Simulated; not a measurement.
RhI$_{3}$: single-point calculation (part 2 of 2)

Continued. System: RhI$_{3}$ (Pm-3m, 8 atoms in the cell). Method: DFT PBEsol+U+J, scalar-relativistic, plane waves, PAW, U = 2 eV, J = 0.9 eV on Rh atom 1 d; U = 2 eV, J = 0.9 eV on Rh atom 5 d, spin-polarised; cutoff 420 eV, 4×4×4 k-mesh, Gaussian smearing of 0.05 eV, collinear spins. The structure was built on a prototype by a generator; it need not be a known phase. It belongs to a series of runs on one base structure; here: site moments held.

Geometry of the input (Å; fractional positions):
```
5.7679  0.0000  5.7679
0.0000  5.7679  5.7679
0.0000  0.0000  11.5359
Rh 0.0000  0.0000  0.0000
I  0.5000  0.0000  0.7500
I  0.0000  0.0000  0.2500
I  0.0000  0.5000  0.7500
Rh 0.0000  0.0000  0.5000
I  0.5000  0.0000  0.2500
I  0.0000  0.0000  0.7500
I  0.0000  0.5000  0.2500
```

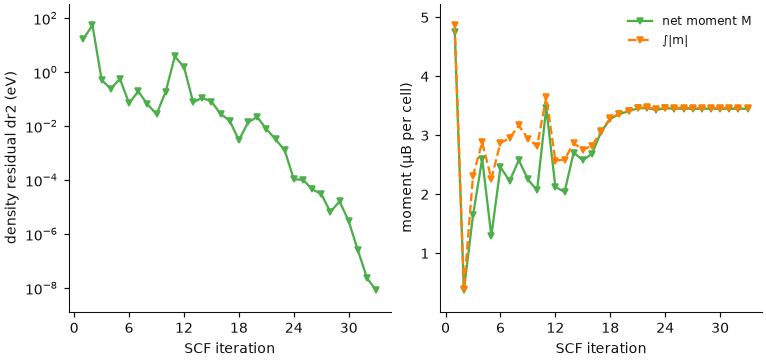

Fig. 1: Convergence of the self-consistent field: density residual dr2 and magnetic moment against the SCF iteration. The residual falls unevenly and jumps up by a factor of two or more 7 times on the way down. The net moment goes from 4.8 to 3.5 μB per cell, with excursions between 0.4 and 4.8 on the way.

```
this state was not tested for a lower state beside it, because a magnetisation constraint still acts at the end of the SCF (magnetization_constraint; see scf.lower_state_search)
SCF converged after 33 iterations
Magnetization: 3.4524 μB (69.7262 up, 66.2738 down)
Absolute magnetization: 3.4642 μB (∫|ρ↑−ρ↓|, with the PAW one-centre terms)
Spin contamination: 0.0266 ħ² per cell (⟨S²⟩ above its minimum at these occupations)
Per-site moments (μB) at R_I (Å): [(0.77024375411944, 1.1896393018125), (0.20269419231778615, 1.1896393018125), (0.20270127196094626, 1.1896393018125), (0.20269419231778582, 1.1896393018125), (0.7702437541194398, 1.1896393018124998), (0.20269419231778615, 1.1896393018125), (0.2027012719609461, 1.1896393018124998), (0.20269419231778582, 1.1896393018125)]
--- Magnetisation constraints (ε_frz = 1.0e-4 eV) ---
  site  kind      target   achieved (μB)  |Δ|max (μB)  g (eV/μB)  λ_eff  esc  ok   flags
  0     per_site  +0.7800  +0.7702        9.76e-3      -1.95e-2   1.000  0    yes
  4     per_site  +0.7800  +0.7702        9.76e-3      -1.95e-2   1.000  0    yes
Free energy (F): -57266.761231 eV
Harris-Foulkes:  -57266.761231 eV  (|F-HF|=7.03e-9)
Internal energy: -57266.736290 eV  (E = F + TS)
E sigma→0 (E₀):  -57266.748760 eV
Entropy (-TS):   -0.024941 eV (-3.118 meV/atom)
Fermi energy:    2.816839 eV
--- Per-component energies (eV) ---
  E_band       = -3339.608046
  E_kinetic    = 2267.830521
  E_local      = -22450.391549  (includes V_loc(G=0)·N_el)
  E_nonlocal   = 186.245693
  E_hartree    = 10507.165947
  E_xc         = -1189.689246
  E_vxc        = -1306.906238  (∫ρ·V_xc dr)
  E_hubbard    = 1.329204  (on-site DFT+U / exact-exchange correction)
  E_vhub       = -6.414106  (the Hubbard potential's part of the band-sum identity)
  E_paw        = -35466.992565  (= ΣΔE_a)
  E_vpaw       = -3044.270349  (= ΣTr[D̂ρ^β])
  E_aug_tail   = 0.001699  (compensation charges beyond the density's cutoff)
  E_constr_dc  = -0.030016  (∫m·b dr)
  E_ewald      = -11125.261247
  E_core_change = 3.025252  (= ΣΔE_core)
  E_smearing   = -0.024941  (= −TS)
  E_closure    = 0.000001  (closes the sum)
  E_penalty    = 0.000190  (constraint; not in F)
  Σ components = -57266.761231   (vs F -57266.761231, Δ=0.00e0)
--- DFT+U+J on-site energies (Liechtenstein; fll double counting; per corrected site; eV) ---
  site 0 (l=d): U=2.0000  J=0.9000  Tr N=8.2478  E_int=48.718708  E_dc=48.054106  E_U=0.664602
  site 4 (l=d): U=2.0000  J=0.9000  Tr N=8.2478  E_int=48.718708  E_dc=48.054106  E_U=0.664602
--- Specified on-site occupations, and those of the state reported ---
  electrons in the specified blocks: 11.8000 specified, 16.4956 found
  site 4 (l=d) ↓: largest change of an orbital's occupation 0.8493; electrons 1.0500 specified, 3.7444 found; spectral distance 1.4331
  site 0 (l=d) ↓: largest change of an orbital's occupation 0.8493; electrons 1.0500 specified, 3.7444 found; spectral distance 1.4331
  site 0 (l=d) ↑: largest change of an orbital's occupation 0.2098; electrons 4.8500 specified, 4.5034 found; spectral distance 0.2997
  site 4 (l=d) ↑: largest change of an orbital's occupation 0.2098; electrons 4.8500 specified, 4.5034 found; spectral distance 0.2997
--- Forces (eV/Å), atoms counted from 1 ---
  atom   1  Rh     0.00000000     0.00000000     0.00000000
  atom   2  I      0.00000000     0.00000000     0.00000000
  atom   3  I      0.00000000     0.00000000     0.00000000
  atom   4  I      0.00000000     0.00000000     0.00000000
  atom   5  Rh     0.00000000     0.00000000    -0.00000000
  atom   6  I      0.00000000     0.00000000     0.00000000
  atom   7  I      0.00000000     0.00000000     0.00000000
  atom   8  I      0.00000000     0.00000000     0.00000000
  max |Σ_I F_I| component: 3.94e-30 eV/Å
--- Stress (GPa, compression-positive) ---
       -4.923726       0.000000       0.000000
        0.000000      -4.923726       0.000000
       -0.000000       0.000000      -4.923588
  P = ⅓ Tr σ = -4.9237 GPa (-49.237 kbar)
--- Band table (eV; the first three rows and the last of 26) ---
  k-point 0 ↑: bands = ["-74.7118", "-74.7118", "-42.6632", "-42.6632", "-42.6632", "-42.6592", "-42.6592", "-42.6592", "-41.5197", "-41.5193", "-41.5192", "-41.5151", "-41.5151", "-41.5151", "-41.4652", "-41.4652", "-41.4652", "-41.4643", "-41.4643", "-41.4643", "-41.4642", "-41.4642", "-41.4642", "-41.4635", "-41.4635", "-41.4635", "-41.3096", "-41.3094", "-41.3094", "-41.3094", "-41.3093", "-41.3093", "-41.3092", "-41.3092", "-41.3089", "-41.3089", "-41.3089", "-41.3084", "-9.4328", "-8.8713", "-8.8713", "-8.8713", "-8.7484", "-8.7484", "-1.9132", "-0.7714", "-0.7714", "-0.1815", "-0.1815", "-0.1815", "-0.0980", "-0.0980", "-0.0980", "1.0768", "1.0768", "1.0768", "1.4355", "1.4355", "1.9509", "1.9509", "1.9509", "2.2597", "2.2597", "2.2597", "2.3110", "2.3110", "2.3110", "2.7598", "2.7598", "2.7598", "4.9534", "4.9535", "4.9809", "7.6948", "8.1448", "8.3000", "8.3000", "8.3000", "9.5356", "9.5356", "10.3085", "10.3085", "10.3085"]
  k-point 1 ↑: bands = ["-74.7118", "-74.7117", "-42.6626", "-42.6626", "-42.6626", "-42.6598", "-42.6598", "-42.6598", "-41.5190", "-41.5186", "-41.5186", "-41.5157", "-41.5157", "-41.5157", "-41.4651", "-41.4651", "-41.4651", "-41.4644", "-41.4644", "-41.4644", "-41.4641", "-41.4641", "-41.4641", "-41.4636", "-41.4636", "-41.4636", "-41.3096", "-41.3095", "-41.3094", "-41.3094", "-41.3093", "-41.3093", "-41.3091", "-41.3091", "-41.3090", "-41.3089", "-41.3088", "-41.3085", "-9.3601", "-8.9648", "-8.8546", "-8.8546", "-8.7677", "-8.7677", "-1.6351", "-0.6811", "-0.6810", "-0.3504", "-0.2042", "-0.2042", "-0.0644", "-0.0443", "-0.0443", "0.8288", "0.8288", "0.8957", "1.5098", "1.5098", "2.0219", "2.0475", "2.0475", "2.0534", "2.1889", "2.2208", "2.2208", "2.5239", "2.5239", "2.6220", "2.6750", "2.6750", "4.3752", "4.3752", "5.7165", "8.0314", "8.1344", "8.4860", "9.1872", "9.1872", "9.8169", "9.8169", "10.2400", "10.2813", "10.5849"]
  k-point 2 ↑: bands = ["-74.7117", "-74.7117", "-42.6612", "-42.6612", "-42.6612", "-42.6612", "-42.6612", "-42.6612", "-41.5174", "-41.5174", "-41.5172", "-41.5172", "-41.5171", "-41.5171", "-41.4647", "-41.4647", "-41.4647", "-41.4647", "-41.4647", "-41.4647", "-41.4639", "-41.4639", "-41.4639", "-41.4639", "-41.4639", "-41.4639", "-41.3095", "-41.3095", "-41.3094", "-41.3094", "-41.3094", "-41.3094", "-41.3090", "-41.3090", "-41.3090", "-41.3090", "-41.3087", "-41.3087", "-9.1727", "-9.1727", "-8.8124", "-8.8124", "-8.8124", "-8.8124", "-0.9721", "-0.9721", "-0.4529", "-0.4529", "-0.4529", "-0.4529", "0.3201", "0.3201", "0.3384", "0.3384", "0.3384", "0.3384", "1.9196", "1.9196", "1.9196", "1.9196", "2.0320", "2.0320", "2.1985", "2.1985", "2.1985", "2.1985", "2.3205", "2.3205", "3.4474", "3.4474", "3.4474", "3.4474", "7.0248", "7.0248", "8.9964", "8.9964", "9.5706", "9.5706", "10.2526", "10.2526", "10.2526", "10.2526", "11.0598"]
  k-point 12 ↓: bands = ["-74.1165", "-74.1165", "-42.0516", "-42.0516", "-42.0514", "-42.0437", "-42.0435", "-42.0435", "-41.4932", "-41.4930", "-41.4928", "-41.4845", "-41.4845", "-41.4845", "-41.4330", "-41.4321", "-41.4321", "-41.4321", "-41.4321", "-41.4320", "-41.4319", "-41.4319", "-41.4319", "-41.4319", "-41.4318", "-41.4313", "-41.2577", "-41.2577", "-41.2576", "-41.2576", "-41.2576", "-41.2576", "-41.2575", "-41.2574", "-41.2574", "-41.2574", "-41.2574", "-41.2572", "-9.0247", "-8.7853", "-8.6917", "-8.6825", "-8.6825", "-8.5272", "-1.2312", "-0.7208", "-0.2726", "0.1156", "0.2903", "0.2903", "0.5990", "0.8805", "0.8805", "0.8931", "0.8931", "1.4372", "1.6578", "1.7314", "1.7314", "2.0275", "2.3075", "2.3959", "2.3959", "2.6385", "2.7579", "2.9120", "2.9120", "2.9205", "2.9205", "3.0174", "3.2256", "5.4665", "8.3081", "9.0660", "9.2644", "9.2644", "9.3977", "9.8649", "10.0417", "10.1024", "10.7102", "10.7102", "10.7799"]
Occupation matrices written to [file]
--- Löwdin populations: 8 sites ---
  site symbol       q [e]    m [muB]
     0     Rh     16.7913     0.7743
     1      I     17.0191     0.3169
     2      I     17.0191     0.3169
     3      I     17.0191     0.3169
     4     Rh     16.7913     0.7743
     5      I     17.0191     0.3169
     6      I     17.0191     0.3169
     7      I     17.0191     0.3169
  spilling = 0.002228 (of n_electrons = 136.000000)
--- Occupation matrices: 2 shells (run DFT+U table (all-electron-ortho-atomic); ε = 2.20e-3) ---
  Rh0 d_4D: site group Oh (m-3m)
  Rh0 d_4D up     Tr n = 4.5034  λ = 0.760 0.760 0.994 0.994 0.994  [2× z2 0.50 (Eg 1.00) Eg(1.00) | 3× xz 0.33 (T2g 1.00) T2g(1.00)]
  Rh0 d_4D dn     Tr n = 3.7444  λ = 0.568 0.568 0.869 0.869 0.869  [2× z2 0.50 (Eg 1.00) Eg(1.00) | 3× xz 0.33 (T2g 1.00) T2g(1.00)]
  specified occupation → Rh0 d_4D up: matrix, ‖Δ‖_F = 0.2997, Tr Δ = +0.3466, displaced = 0.2463, d_λ = 0.2997; orbital distance = 0.0000
  specified occupation → Rh0 d_4D dn: matrix, ‖Δ‖_F = 1.4331, Tr Δ = -2.6944, displaced = 1.4479, d_λ = 1.4331; orbital distance = 0.8165
  Rh4 d_4D: site group Oh (m-3m)
  Rh4 d_4D up     Tr n = 4.5034  λ = 0.760 0.760 0.994 0.994 0.994  [2× z2 0.50 (Eg 1.00) Eg(1.00) | 3× xz 0.33 (T2g 1.00) T2g(1.00)]
  Rh4 d_4D dn     Tr n = 3.7444  λ = 0.568 0.568 0.869 0.869 0.869  [2× z2 0.50 (Eg 1.00) Eg(1.00) | 3× xz 0.33 (T2g 1.00) T2g(1.00)]
  specified occupation → Rh4 d_4D up: matrix, ‖Δ‖_F = 0.2997, Tr Δ = +0.3466, displaced = 0.2463, d_λ = 0.2997; orbital distance = 0.0000
  specified occupation → Rh4 d_4D dn: matrix, ‖Δ‖_F = 1.4331, Tr Δ = -2.6944, displaced = 1.4479, d_λ = 1.4331; orbital distance = 0.8165
  Tr n, λ and their labels are of the run-group-symmetrised matrices; stabiliser: 96 of 192 elements of G0×{1,Θ} (closed), max defect 2.9e-5 at τ = 4.7e-4
```

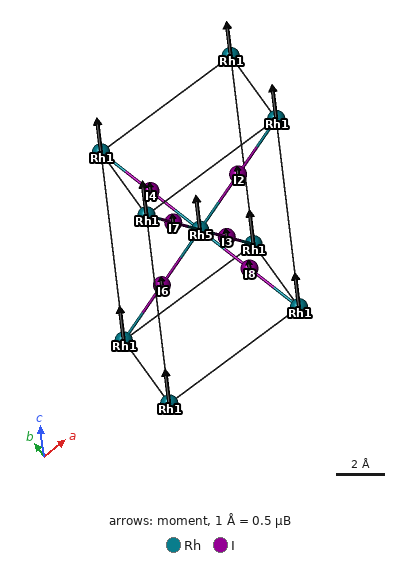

Fig. 2: Magnetic moments of the sites as black arrows (ball-and-stick view of the reduced cell, seen slightly off an axis; atoms are numbered from 1 in the order of the input); small moments hardly show. The run is collinear, so the axis drawn is arbitrary. Site moments: Rh1, Rh5 (0.77 μB); all 6 I atoms (0.20 μB). They are counted near the atoms and needn't add up to the moment of the cell.

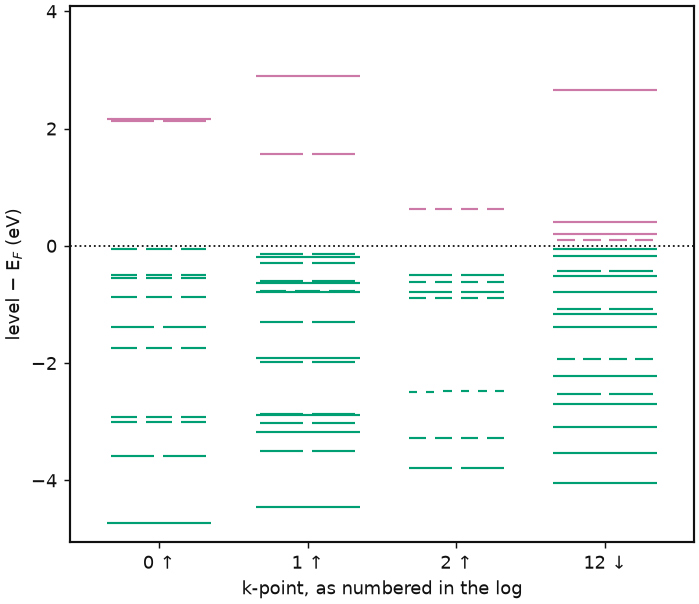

Fig. 3: Kohn–Sham levels near the Fermi level (dotted) at the few k-points that the log prints; levels within 0.02 eV of each other stand side by side. The system is metallic on the full mesh.

Summary

- outcome: converged
- space group (tolerance 0.01 Å): Pm-3m (221)
- electrons treated: 136
- free energy: −57266.7612 eV
- Fermi energy: 2.817 eV
- gap on the k-point mesh: none (metallic)
- net moment of the cell: 3.45 μB
- integrated absolute moment: 3.46 μB
- pressure: −4.92 GPa
- largest force (length of the vector): under 0.001 eV/Å
- wall time: 81 s (CPU time 5.2 min)
- peak memory: 1.5 GiB

Notes

Notes on the run: the typed occupations were not kept; no lower state was ruled out; the SCF threshold is looser than advised for the printed stress; the occupation matrices lower the symmetry.

Hardware: 4 threads of Arm Neoverse N1. The host was shared with other jobs. The program was a development build.
